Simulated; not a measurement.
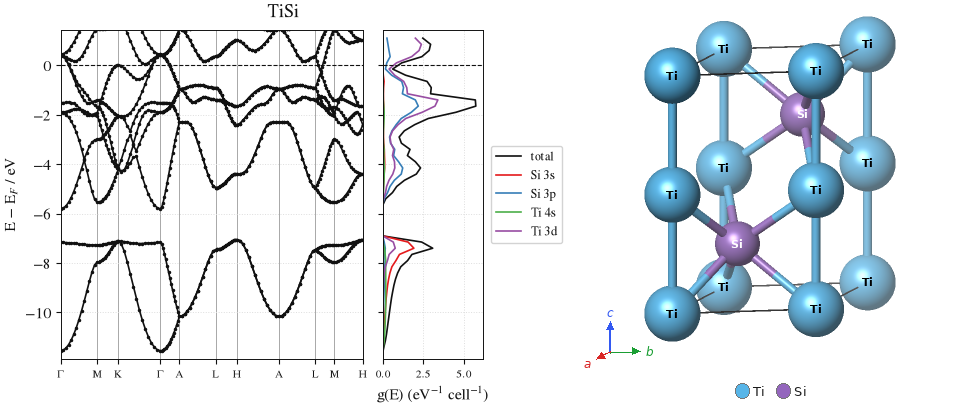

Band structure and density of states of TiSi, space group P6_3/mmc, 4 atoms in the cell, beside the structure. DFT with r2SCAN, PAW plane waves, no spin polarisation, 12×12×6 k mesh, 500 eV cutoff, Gaussian smearing of 0.16 eV. Energies are counted from the Fermi level. The path runs straight from each named point to the next. The partial curves are projected on Löwdin-orthogonalised atomic shells.

A metal: 3 bands cross the Fermi level along this path. The last band that the electron count would fill rises to 0.41 eV above the Fermi level between Γ and A, leaving holes there, and the next band dips to 0.23 eV below it between L and M, holding electrons: an overlap of 0.65 eV. The density of states at the Fermi level isn't well fixed here: it changes fast, and within 0.3 eV it runs from 0.62 to 2.2 per eV and cell. The tallest peak in the window is at −1.7 eV; by projected weight it is Ti 3d (55 %) and Si 3p (40 %).

The structure was built from a prototype or by substitution, so it need not be a known phase. The cell is at 62 GPa in this functional.

Time and hardware: the run behind this (4 atoms in its input) took 1.8 min of wall time on one thread of Intel Xeon Platinum 8375C (Ice Lake). The command was `dft run input.yaml --threads 1 --pin off --max-ram 2560MiB --backend cpu --events-out ev --progress --plain --runs-dir out`. The host was shared with other jobs. The program was a development build.
